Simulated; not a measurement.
# Ge (Pm-3m): further runs

Aim: see how the results for Ge move with the level of theory and the settings. Levels: r2SCAN0, r2SCANh, r2SCAN50, HF. Tasks: single point, relaxation of cell and atoms.

Program: an electronic-structure code. These are calculated values, not measurements. Logs are shortened: lines on timing, memory, paths and dates and some standing lists are left out, and cuts for length are marked.

## (1) Starting point

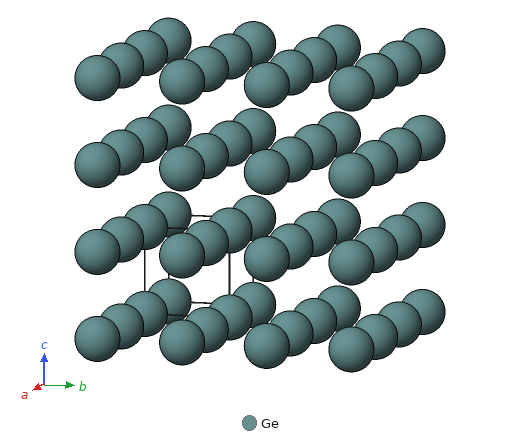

The structure, seen slightly off an axis (germanium teal).

The cell was built by a generator and needn't be a form met in nature.

## (2) Single point, r2SCAN0

input

```
crystal:
  lattice:
    - [2.71047, 0.0, 0.0]
    - [0.0, 2.71047, 0.0]
    - [0.0, 0.0, 2.71047]
  atoms:
    - { symbol: Ge, position: [0.0, 0.0, 0.0] }
hamiltonian:
  xc: r2scan0
  pseudopotentials: { kind: paw }
kpoints:
  mp_grid: { grid: [5, 5, 5] }
scf:
  occupations: { method: fermi_dirac, width: 0.05 }
output:
  forces: true
  stress: true
  eigenvalues: true
  write_density: true
  write_potential: true
  elf: true
  volumetric_format: npy
```

Potentials or basis: built-in PAW.

Output:

```text
Warning: output.stress: scf.convergence.dr2_threshold = 1e-7 eV (the SCF's general default) is looser than the 1e-10 eV advised for a printed stress (1e-10 eV for each atom of the cell: 1). What an SCF threshold leaves in a stress goes as its square root, and in the free energy as the threshold itself, and one threshold admits the most on a small cell: of the crystals measured, under no hybrid functional and no lock of the moments, on runs that ended without the residual-converged pass, on stresses that held no estimate of that error, the worst erred by over 100 MPa in a component at 1e-7 eV an atom and by under 5 at 1e-10. Set scf.convergence.dr2_threshold to 1e-10 eV or tighter. The threshold is an SCF's pass mark: one that does not reach it within its budget of iterations ends unconverged, or closes short of it on a stop that the run arms, and scf.convergence.dr2_threshold's page says what that costs each kind of run
Warning: output.stress: scf.exx.energy_threshold = 1e-6 eV is looser than the 1e-8 eV advised for a stress under a hybrid functional (1e-8 eV for each atom of the cell: 1). Every SCF of the exchange loop can meet its threshold on dr2 while the loop round them stops early: no threshold on dr2 bounds what that leaves in the stress. Set scf.exx.energy_threshold to 1e-8 eV or tighter. The threshold is the loop's pass mark: a loop that does not reach it within its budget of cycles ends unconverged, and scf.exx.energy_threshold's page has the law
GPUs: using 1 of 1 available (devices: 1).
Engine: dft, x86_64-unknown-linux-gnu
Pseudopotentials: kind: paw
Pseudopotential: Ge, paw, valence charge 14, recommended cutoff 500 eV (meta_gga), Ge.paw
Functional definition: r2SCAN0
  parameter a = 0.25
  parameter k0 = 0.174
  parameter k1 = 0.065
  parameter a1 = 4.9479
  exchange = (1 - a)*r2scan_x(k0 = k0, k1 = k1, a1 = a1) + a*exact_x
  correlation = r2scan_c
device memory: the entry about to start is reckoned to put 0.5 GiB on a device that reports 59.7 GiB free (of which the cap on the GPU budget leaves the run 18.0 GiB)
GPU FFT provider: cuFFT
GPU libraries: cuBLAS 13.8.2, cuFFT 12.4.0, cuSOLVER 12.3.4
Crystal: 1 atoms, lattice volume = 19.913 Å³
Basis set: ecut = 500 eV, 485 PW (Γ), exchange–correlation on 80×80×80 points (64 copies of the dense FFT grid, shifted against one another)
Bands: 11, of which v1, the nominal top of the filled ones, is band 7 counted from 1 (6 counted from 0)
Symmetry: 48 space group operations
Space group: Pm-3m (ITA 221), of the structure as read, at distance tolerance 2.7e-5 Å
k-points: 10 of 125
Non-local potential: Ge, projectors of the file, l = 0: 2, l = 1: 2, l = 2: 3, l = 3: 1
PAW form: soft (Blöchl's): semilocal exchange-correlation on the pseudo side does not see the compensation charge
PAW frozen core: Ge, regenerated for the run's functional, and the local potential with it (the file was generated under x = pbe(κ = 0.804, μ = 0.2195149727645171), c = pbe(β = 0.06672455060314922))
PAW one-centre angular grid: Ge, 590 points (default); XC on 160 Gauss nodes
Initial density: superposition of atomic densities (neutral atoms: chi_scale 0, normalization atom), corrected by the library's trained network
Initial wavefunctions: pseudopotential atomic-orbital guess
GPU buffer pool allocated for 8000 grid points (all kernels)
GPU transforms: local potential and band sums: pruned to the plane-wave sphere, on 20×20×20
Functional: x = r2scan, c = r2scan; τ floored in thin density (d = 2e-4 eV/Å³), warm-up for x = 0.75 r2scan + 0.25 exact, c = r2scan; τ floored in thin density (d = 2e-4 eV/Å³)
SCF iter   1: F=—  HF=-4302.668564 eV  |F-HF|=—  |Δ(HF+E_count)|=         —  Δρ=5.02e-3  dr2=2.33e-3  dr2_τ=6.19e-4  ethr=1.77e-3  ⟨swp⟩=7.3  Hψ=459  notcnv=0
[... 32 lines left out ...]
Exchange kernel: α = 0.2500, full range, Wigner–Seitz truncation, v(0) = 6294.6573 eV·Å³, q-mesh 5×5×5, nearest image of the exchange supercell L = 13.55 Å, pair-density grid 15×15×15, without the augmentation charges, whose exchange is taken in its separable form by FFT convolution over the k-point mesh (sized by the pseudopotential files, 20×20×20 at the most), smooth part of the exact exchange by density-matrix convolution in up to 971.0 MiB of GPU memory as planned if the GPU has room (build and FFT work areas not counted)
Frozen-core exchange: fock
SCF iter   1: F=—  HF=-4301.641799 eV  |F-HF|=—  |Δ(HF+E_count)|=         —  Δρ=2.15e-5  dr2=4.80e-8  dr2_τ=7.87e-9  ethr=5.38e-7  ⟨swp⟩=3.6  Hψ=261  notcnv=0
preconditioner: auto → none  [insulator: Δε(μ)=1.656 eV  Ē_g=31.989 eV  σ=0.050 eV  W_gap=0.96  n_scr=6 (ndim 8)  ℏωp=31.1 eV  f_vac=0.000  D(μ)=0.31/eV (n_scr^D=0)]
SCF iter   2: F=—  HF=-4301.641799 eV  |F-HF|=—  |Δ(HF+E_count)|=   3.21e-7  Δρ=1.47e-5  dr2=1.39e-8  dr2_τ=5.73e-10  ethr=2.15e-10  ⟨swp⟩=4.2  Hψ=374  notcnv=0
SCF iter   3: F=-4301.641799 eV  HF=-4301.641799 eV  |F-HF|=3.73e-10  |Δ(HF+E_count)|=   5.51e-9  Δρ=2.43e-6  dr2=5.30e-10  dr2_τ=4.98e-11  ethr=9.59e-11  ⟨swp⟩=3.2  Hψ=200  notcnv=0
SCF 3 converged in 3 iterations: F = -4301.641799 eV  dr2 = 5.30e-10
  Residual-converged pass: ⟨swp⟩=2.9  Hψ=212  notcnv=0  max |occ|·‖R‖ = 2.4e-6 eV (tolerance 2.4e-6 eV)  dr2=5.64e-10  dr2_τ=4.70e-11  dr2_onsite=2.48e-10  max |Δocc| = 3.5e-23
hybrid outer 2: dexx = +1.654e-7 eV, tail = 5.72e-9 eV, Δε = 2.37e-3 eV (about 6.70e-5 eV left of the loop's levels)
hybrid SCF converged: 2 outer / 8 inner (+6 warm-up), last move |dexx| = 1.65e-7 eV, tail = 5.72e-9 eV
Stability not checked: this state was not tested for a lower state beside it, because the functional holds exact exchange (a hybrid, or Hartree-Fock), whose exchange loop this test does not read (fock_operator; see scf.lower_state_search)
Free energy (F): -4301.641799 eV
Frozen-core exchange: fock
Harris-Foulkes:  -4301.641799 eV  (|F-HF|=3.73e-10)
Internal energy: -4301.638473 eV  (E = F + TS)
E sigma→0 (E₀):  -4301.640136 eV
Entropy (-TS):   -0.003326 eV (-3.326 meV/atom)
Fermi energy:    8.983802 eV
--- Per-component energies (eV) ---
  E_band       = -175.764834
  E_kinetic    = 109.085288
  E_local      = -2226.073899  (includes V_loc(G=0)·N_el)
  E_nonlocal   = 417.868177
  E_hartree    = 975.172760
  E_xc         = -53.626545
  E_vxc        = -51.995553  (∫ρ·V_xc dr)
  E_exx        = -60.039932  (= α·E_x^exact, valence–valence)
  E_paw        = -1985.700842  (= ΣΔE_a)
  E_vpaw       = -257.548878  (= ΣTr[D̂ρ^β])
  E_aug_tail   = 0.000009  (compensation charges beyond the density's cutoff)
  E_vtau       = 2.635280  (kinetic-family band-sum trace: ∫τ·v_τ [+ j·A + Jᵃ·Aᵃ] dr)
  E_ewald      = -1477.196068
  E_core_change = -1.127423  (= ΣΔE_core)
  E_smearing   = -0.003326  (= −TS)
  E_closure    = 0.000001  (closes the sum)
  Σ components = -4301.641799   (vs F -4301.641799, Δ=0.00e0)
--- Forces (eV/Å), atoms counted from 1 ---
  atom   1  Ge    -0.00000000     0.00000000    -0.00000000
  max |Σ_I F_I| component: 3.16e-30 eV/Å
--- Stress (GPa, compression-positive) ---
       -2.405120       0.000000       0.000000
        0.000000      -2.405120       0.000000
        0.000000       0.000000      -2.405120
  P = ⅓ Tr σ = -2.4051 GPa (-24.051 kbar)
--- Band table (eV; the first three rows and the last of 10) ---
  k-point 0: bands = ["-19.1141", "-19.1141", "-18.8565", "-18.8565", "-18.8565", "-5.3281", "17.9068", "17.9068", "17.9068", "21.2978", "21.2978"]
  k-point 1: bands = ["-19.1093", "-19.0465", "-18.8797", "-18.8797", "-18.8545", "-4.4277", "11.4766", "18.7041", "18.7041", "22.0396", "24.0054"]
  k-point 2: bands = ["-19.1014", "-18.9373", "-18.9173", "-18.9173", "-18.8514", "-1.9346", "4.4079", "20.5843", "20.5843", "24.0208", "26.2025"]
  k-point 9: bands = ["-18.9906", "-18.9888", "-18.9888", "-18.8148", "-18.8148", "5.1147", "10.4833", "10.4833", "12.7806", "18.5630", "19.2081"]
```

It took 10 s on 1 × NVIDIA H100 80GB HBM3 with 2 threads of AMD EPYC 7R13 (Zen 3), shared host; peak memory 1.6 GiB.

Results:

| Quantity | Value |
| --- | --- |
| Free energy | -4301.6418 eV |
| Pressure | -2.4 GPa |
| Band gap on the k mesh | none (metal or under the smearing width) |

Levels at points of the mesh, in eV from the Fermi level:
```
           k point  band 4  band 5  band 6  band 7  band 8  band 9
(0.00, 0.00, 0.00)  -27.84  -27.84  -14.31    8.92    8.92    8.92
```

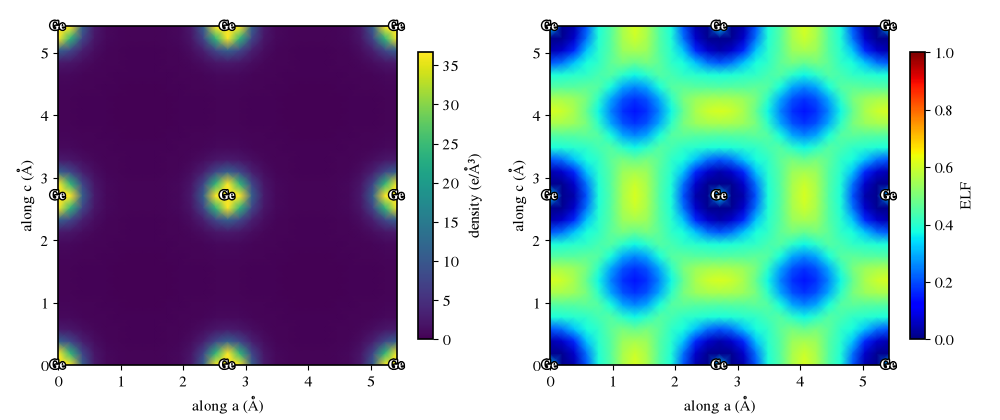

Density (left) and ELF (right) in the ac plane at y = 0.000 (fractional), which holds Ge. Only atoms in the plane are labelled; the density scale stops at 36.66 e/Å³. Both are smooth PAW fields of the valence electrons: close to the nuclei they are not physical.

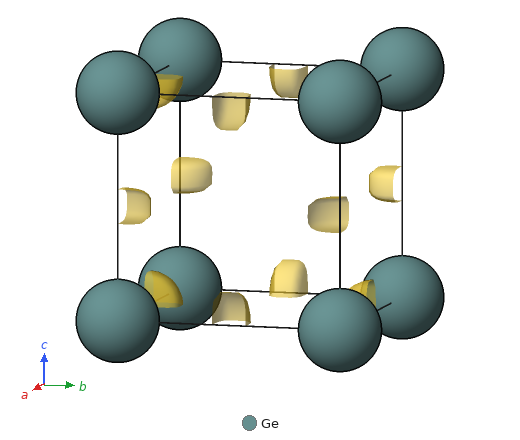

Surface of ELF = 0.55, just under the lower of the main maxima, in one cell; it is cut at the cell's faces.

ELF peaks at 0.61 on the Ge–Ge line, 1.4 Å from Ge.

Caveat: the k mesh is coarse (spacing up to 0.46 Å⁻¹), so the values aren't converged, least of all with exact exchange; the PAW data sets come from PBE, with cores solved anew for the run's functional, which leaves a small shift of forces and pressure; the thresholds are loose for stress.

## (3) Single point, r2SCANh

input: that of step 2 with these lines changed.

```diff
@@ -8,3 +8,3 @@
 hamiltonian:
-  xc: r2scan0
+  xc: r2scanh
   pseudopotentials: { kind: paw }
```

Potentials or basis: built-in PAW.

Output:

```text
Warning: output.stress: scf.convergence.dr2_threshold = 1e-7 eV (the SCF's general default) is looser than the 1e-10 eV advised for a printed stress (1e-10 eV for each atom of the cell: 1). What an SCF threshold leaves in a stress goes as its square root, and in the free energy as the threshold itself, and one threshold admits the most on a small cell: of the crystals measured, under no hybrid functional and no lock of the moments, on runs that ended without the residual-converged pass, on stresses that held no estimate of that error, the worst erred by over 100 MPa in a component at 1e-7 eV an atom and by under 5 at 1e-10. Set scf.convergence.dr2_threshold to 1e-10 eV or tighter. The threshold is an SCF's pass mark: one that does not reach it within its budget of iterations ends unconverged, or closes short of it on a stop that the run arms, and scf.convergence.dr2_threshold's page says what that costs each kind of run
Warning: output.stress: scf.exx.energy_threshold = 1e-6 eV is looser than the 1e-8 eV advised for a stress under a hybrid functional (1e-8 eV for each atom of the cell: 1). Every SCF of the exchange loop can meet its threshold on dr2 while the loop round them stops early: no threshold on dr2 bounds what that leaves in the stress. Set scf.exx.energy_threshold to 1e-8 eV or tighter. The threshold is the loop's pass mark: a loop that does not reach it within its budget of cycles ends unconverged, and scf.exx.energy_threshold's page has the law
GPUs: using 1 of 1 available (devices: 1).
Engine: dft, x86_64-unknown-linux-gnu
Pseudopotentials: kind: paw
Pseudopotential: Ge, paw, valence charge 14, recommended cutoff 500 eV (meta_gga), Ge.paw
Functional definition: r2SCANh
  parameter a = 0.1
[... 91 lines left out ...]
  atom   1  Ge    -0.00000000     0.00000000     0.00000000
  max |Σ_I F_I| component: 3.81e-30 eV/Å
--- Stress (GPa, compression-positive) ---
       -1.674765       0.000000       0.000000
        0.000000      -1.674765       0.000000
        0.000000      -0.000000      -1.674765
  P = ⅓ Tr σ = -1.6748 GPa (-16.748 kbar)
--- Band table (eV; the first three rows and the last of 10) ---
  k-point 0: bands = ["-16.8991", "-16.8991", "-16.6376", "-16.6376", "-16.6376", "-4.2126", "17.2607", "17.2607", "17.2607", "20.7110", "20.7110"]
  k-point 1: bands = ["-16.8941", "-16.8298", "-16.6611", "-16.6611", "-16.6356", "-3.3614", "11.1764", "18.0404", "18.0404", "21.4373", "23.4572"]
  k-point 2: bands = ["-16.8861", "-16.7185", "-16.6992", "-16.6992", "-16.6325", "-1.0060", "4.9520", "19.8673", "19.8673", "23.3605", "25.6549"]
  k-point 9: bands = ["-16.7743", "-16.7722", "-16.7722", "-16.5930", "-16.5930", "5.5468", "10.2872", "10.2872", "12.4466", "18.1022", "18.7538"]
```

v_z.tsv:

```text
# z_ang	v_es[eV]	v_tot[eV]
# format = dft-planar-average/11
# xc	r2scanh
# density_cutoff_ev	2000
# datasets	Ge=:simpson_from_first_knot:soft:fock:shift=0
# lattice	2.710470000	0.000000000	0.000000000
# lattice	0.000000000	2.710470000	0.000000000
# lattice	0.000000000	0.000000000	2.710470000
# sites	1
# site	32	0.000000000	0.000000000	0.000000000
0.000000	-2.447627e0	-1.457241e1
0.135523	-2.049966e0	-1.406083e1
0.271047	-9.124781e-1	-1.264955e1
0.406571	8.076230e-1	-1.043567e1
0.542094	2.945507e0	-7.634741e0
0.677617	5.375415e0	-4.547425e0
[... 12 lines left out ...]
2.439423	-9.124781e-1	-1.264955e1
2.574946	-2.049966e0	-1.406083e1
```

Run time: 8.5 s. Hardware: 1 × NVIDIA H100 80GB HBM3 with 2 threads of AMD EPYC 7R13 (Zen 3), shared host; peak memory 1.5 GiB.

Results:

```
Free energy            : -4302.2548 eV
Pressure               : -1.7 GPa
Band gap on the k mesh : none (metal or under the smearing width)
```

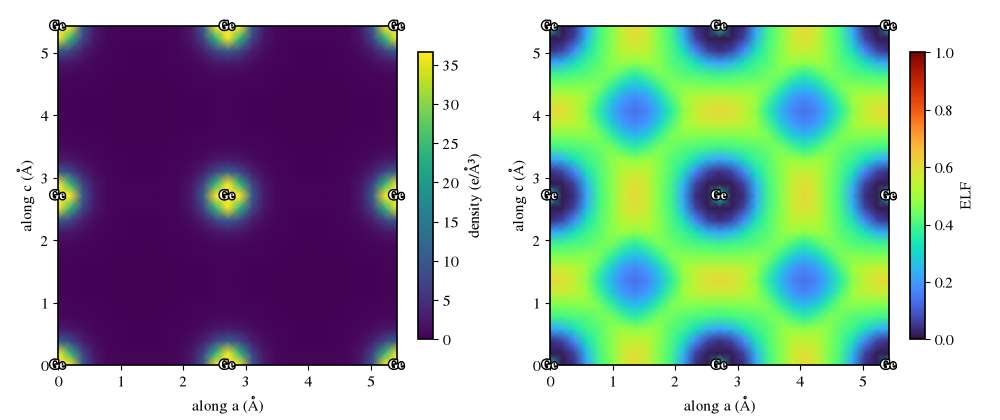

Density (left) and ELF (right) in the ac plane at y = 0.000 (fractional), which holds Ge. Only atoms in the plane are labelled; the density scale stops at 36.59 e/Å³. Both are smooth PAW fields of the valence electrons: close to the nuclei they are not physical.

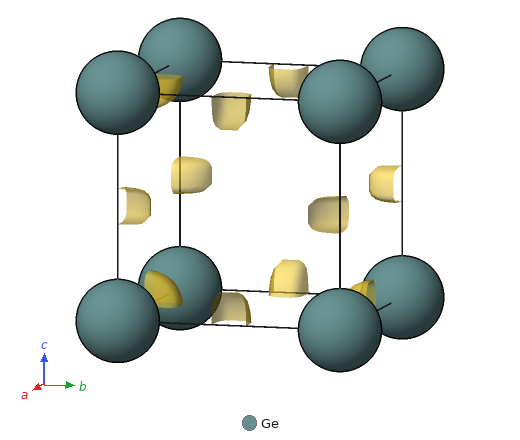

Surface of ELF = 0.55, just under the lower of the main maxima, in one cell; it is cut at the cell's faces.

Maxima of ELF: 0.61 on the Ge–Ge line, 1.4 Å from Ge.

Caveat: the k mesh is coarse (spacing up to 0.46 Å⁻¹), so the values aren't converged, least of all with exact exchange; the PAW data sets come from PBE, with cores solved anew for the run's functional, which leaves a small shift of forces and pressure; the thresholds are loose for stress.

## (4) Single point, r2SCAN50

input: that of step 3 with these lines changed.

```diff
@@ -8,3 +8,3 @@
 hamiltonian:
-  xc: r2scanh
+  xc: r2scan50
   pseudopotentials: { kind: paw }
@@ -18,5 +18 @@
   eigenvalues: true
-  write_density: true
-  write_potential: true
-  elf: true
-  volumetric_format: npy
```

It took 14 s on 1 × NVIDIA H100 80GB HBM3 with 2 threads of AMD EPYC 7R13 (Zen 3), shared host; peak memory 1.5 GiB.

It converged, with:

| Item | Value |
| --- | --- |
| Free energy | -4300.6612 eV |
| Pressure | -3.6 GPa |
| Band gap on the k mesh | none (metal or under the smearing width) |

Levels at points of the mesh, in eV from the Fermi level:
| k point | band 3 | band 4 | band 5 | band 6 | band 7 | band 8 | band 9 | band 10 |
| --- | --- | --- | --- | --- | --- | --- | --- | --- |
| (0.00, 0.00, 0.00) | -31.19 | -31.19 | -31.19 | -15.79 | 10.37 | 10.37 | 10.37 | 13.67 |

Caveat: the k mesh is coarse (spacing up to 0.46 Å⁻¹), so the values aren't converged, least of all with exact exchange; the PAW data sets come from PBE, with cores solved anew for the run's functional, which leaves a small shift of forces and pressure; the thresholds are loose for stress.

(Continued in part 2 of 2.)
